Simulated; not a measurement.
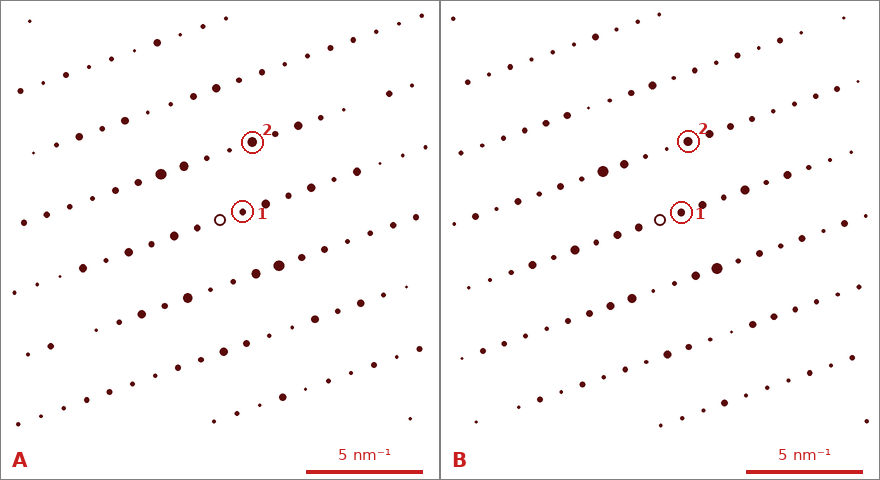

Kinematic electron diffraction patterns (200 kV, B = 0.5 Å², same scale) along [100] of the run's own cell, for the start and the end of one relaxation of LaBr with DFT, PAW plane waves, r2scan. k mesh 7×7×7. The start is a generated model structure, and the relaxation ends in the nearest stationary point of its symmetry, not necessarily the ground state. Spot 1 is 0 0 -1 and spot 2 is 0 1 -2 in both.

Start structure:

```yaml
crystal:
  lattice:
    - [4.24680, 0.00000, 0.00000]
    - [-2.12340, 3.67784, 0.00000]
    - [-2.12340, 1.22595, 9.52199]
  atoms:
    - { symbol: La, position: [0.22101, 0.77899, 0.66303] }
    - { symbol: La, position: [0.77899, 0.22101, 0.33697] }
    - { symbol: Br, position: [0.38430, 0.61570, 0.15290] }
    - { symbol: Br, position: [0.61570, 0.38430, 0.84710] }
```

Which pattern belongs to the start structure, and which to the relaxed one?

A is the start: its cell gives d(1) = 9.522 Å, d(2) = 2.732 Å and an angle of 48.0°. B is the relaxed structure, with d(1) = 10.225 Å (+7.4 %), d(2) = 2.765 Å (+1.2 %) and 50.9°.

Name reflections whose intensity changes strongly on relaxation.

0 1 -7 comes into sight; 0 1 7 goes from 12 to 0.81 % of the strongest spot; 0 1 3 goes from 18 to 3.4 % of the strongest spot; 0 1 6 goes from 4.4 to 15 % of the strongest spot.

What did the relaxation do to the structure and the energy?

The volume changed by +0.9 % to 37.50 Å³ an atom; with the mean shift removed, the atoms moved by up to 0.18 Å relative to the cell; the space group stayed R-3m (No. 166); the free energy fell by 38 meV an atom. Relaxed cell: a = 4.116 Å, b = 4.116 Å, c = 10.498 Å, α = 78.69°, β = 101.31°, γ = 120.00°.

The run behind this (4 atoms in its input) needed 2.9 min (wall time) on 2 threads (processor not recorded). Launch command: `dft run input.yaml --threads 2 --pin off --max-ram 2560MiB --backend cpu --events-out ev --progress --plain --runs-dir out`. The program was a development build.
